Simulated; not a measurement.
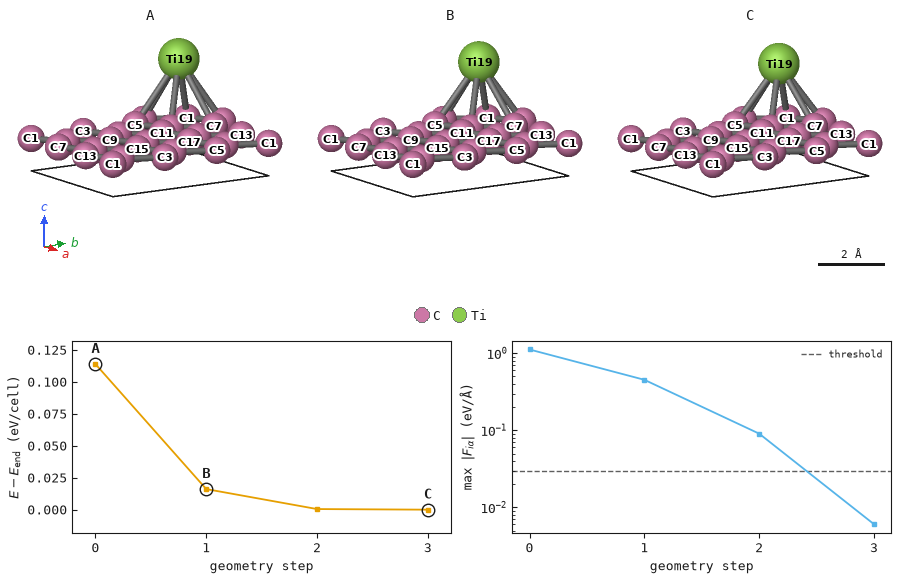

Frames of a relaxation of a slab of composition TiC18, marked on the history of the run. A ball-and-stick model of the cell of the calculation, outlined in the plane, without the vacuum, seen slightly off an axis.

It is Ti on graphene monolayer, set down by a guess. The run was meant to prepare an end point of a later path (adatom hop) calculation, from a guessed geometry; whether the relaxed structure still is that end point isn't judged here.

Theory: DFT PBE, scalar-relativistic, plane waves, PAW. (plane-wave cutoff 420 eV; k-point mesh 2 × 2 × 1; occupations fermi dirac; smearing width 0.05 eV; collinear spin; atoms relaxed in a fixed cell; force threshold 0.03 eV/Å; at most 60 steps)

Question: Describe the path.

Answer: The energy falls by 0.114 eV per cell of the calculation in 3 geometry steps. The largest force component goes from 1.1 to 0.006 eV/Å. The largest move relative to the structure's centre is that of the Ti atom, 0.15 Å at 7° to the normal (−c side). Largest moves by element: Ti 0.15 Å, C 0.02 Å. The cell stays as it was. Near-neighbour distances that change, for instance: C–Ti 2.443 → 2.325 Å, C–Ti 2.423 → 2.325 Å, C–C 1.424 → 1.416 Å. Among the angles between lasting bonds that change: C–Ti–C 71.7° → 76.0°, C–Ti–C 61.1° → 64.4°. Cost: 18 s on 2 threads of Intel(R) Xeon(R) Platinum 8488C (Sapphire Rapids), with other jobs on the host, peak memory 0.96 GiB. From step 0 to 1: the Ti atom moves most (0.09 Å), energy −97.9 meV per cell of the calculation. From step 1 to 3: the Ti atom moves most (0.05 Å), energy −16.1 meV per cell of the calculation.

```csv
step,"E − E(0), meV/atom","largest force component, eV/Å"
0,0.00,1.1179
1,-5.15,0.4520
2,-5.97,0.0905
3,-6.00,0.0060
```

Limits of the set-up: the k-point mesh may be coarse for a cell with partly filled bands; the periodic images lie only 7.4 Å apart, so the values are limited by the cell's size.
